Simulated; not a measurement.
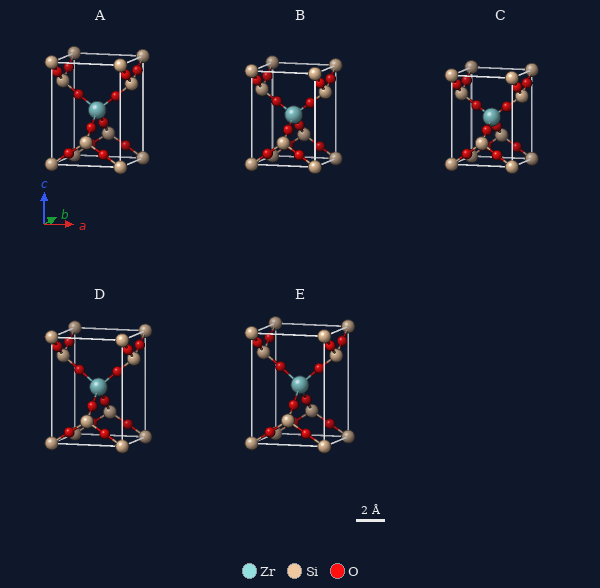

5 geometries from one relaxation of a crystal of ZrSi$_{3}$O$_{8}$ (a generated structure, set up in P-4m2) (coarse preliminary run), in shuffled order. The picture is a ball-and-stick view of the cell of the calculation, seen slightly off an axis.

These are results of an electronic-structure code, DFT PBE, scalar-relativistic, plane waves, PAW, not measurements. (plane-wave cutoff 420 eV; k-point mesh 4 × 4 × 4; occupations gaussian; smearing width 0.1 eV; no spin polarisation; cell and atoms relaxed; force threshold 0.04 eV/Å; at most 70 steps)

**Put them in the order of the run, from the start to the converged end.**

C, B, A, D, E. They are steps 0, 1, 3, 5, 14, at +5033 meV per atom, +2287 meV per atom, +498 meV per atom, +361 meV per atom relative to the last. The largest moves relative to the cell, 0.28 Å, are those of O atoms. Largest moves by element: O 0.28 Å, Si 0.24 Å. Zr stays in place. Cell: a = b 4.570 → 5.506 Å (+20.5 %), c 6.463 → 8.009 Å (+23.9 %). Volume +79.9 %. Some distances before and after: Si–Zr 2.799 → 3.554 Å, O–Zr 1.399 → 1.937 Å, Si–Si 2.799 → 3.266 Å, O–Si 1.399 → 1.635 Å. Among the angles between lasting bonds that change: O–Zr–O 109.5° → 98.4°, O–Si–O 109.5° → 115.6°, O–Zr–O 109.5° → 115.3°. The space group stays P-4m2 (No. 115). Over 11 accepted moves (14 points after the start) the energy falls by 5033 meV per atom. The largest force component goes from 32 to 0.018 eV/Å. The pressure goes from 237.76 to 0.11 GPa. The line search rejected the trial step at point 6 of the run, counted from 0. The SCF was repeated twice at an unchanged geometry on a basis and grid sized afresh for the cell, which shifted the energy by 277 meV per atom at most. Cost: 3.8 min on 1 thread of Arm Neoverse V1 (shared host), peak memory 0.52 GiB.
